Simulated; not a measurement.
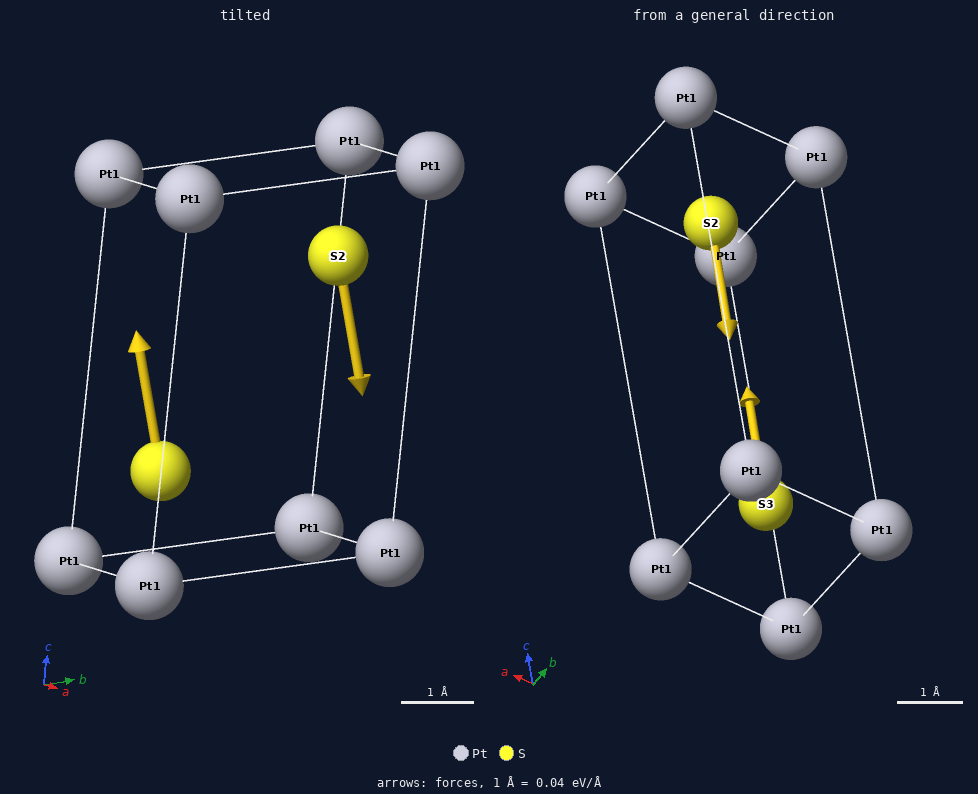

The figure gives a spheres-only picture of the atoms, viewed slightly off an axis and from a general direction. The edges of the cell (the run's own, in a reduced setting) are marked. The arrows are the computed forces on the atoms.

System: PtS2. Method used: unnamed code, DFT, PBE, plane waves, PAW. It ran with plane waves up to 420 eV, k-points about 0.26 Å⁻¹ apart, Fermi-Dirac smearing of 0.02 eV, no spin polarisation.

Q: Are the atoms in equilibrium?

A: No. The atoms still feel forces of up to about 0.066 eV/Å, above a usual threshold of 0.01 to 0.03 eV/Å.

Q: Which atom is furthest from force balance?

A: S2 and S3, about 0.066 eV/Å.

The cell started as a structure type filled with these elements by a generator (whether the compound takes this form wasn't checked). The cell was then strained or its atoms displaced on purpose. A calculation with the program used it as input.

Time and hardware: the PBE single point behind this (3 atoms in its input) needed 1.1 s on 4 threads (processor not recorded). The program was a development build.
